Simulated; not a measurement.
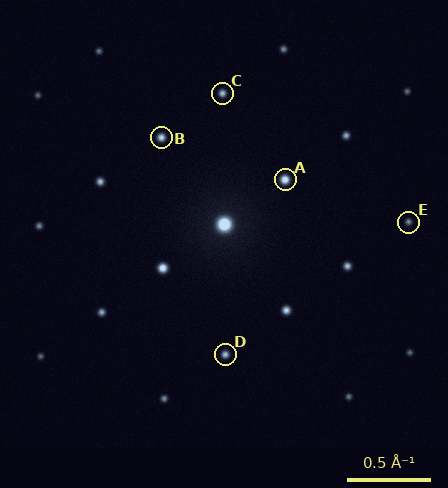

Kinematic zone-axis pattern, calculated for 120 keV electrons with B = 1 Å². The zone axis points towards the electron source and the pattern is seen from the source side.

The sample is Ir, space group Im-3m (No. 229), a = 3.112 Å. Structure: coordinates from a relaxation with DFT, PBE, plane waves (420 eV) with PAW, scalar-relativistic; the starting structure was generated, so it need not be a known form of this composition.

Spot A is indexed -1 1 0 and spot B 0 0 2.

**What are the indices of the remaining marked spots?**

C = A + B = -1 1 2 (d = 1.271 Å). D = −A − B = 1 -1 -2 (d = 1.271 Å). E = 2A − B = -2 2 -2 (d = 0.898 Å).

**Which zone axis is this?**

The cross product of A and B is parallel to [110]; every spot obeys hu + kv + lw = 0.

Cost: a run of the PBE relaxation behind this took 6.9 s (wall time) on 2 threads of Intel Xeon Platinum 8488C (Sapphire Rapids), with a peak memory of 0.35 GiB. The host was shared, so the time is rough. The program was a development build.
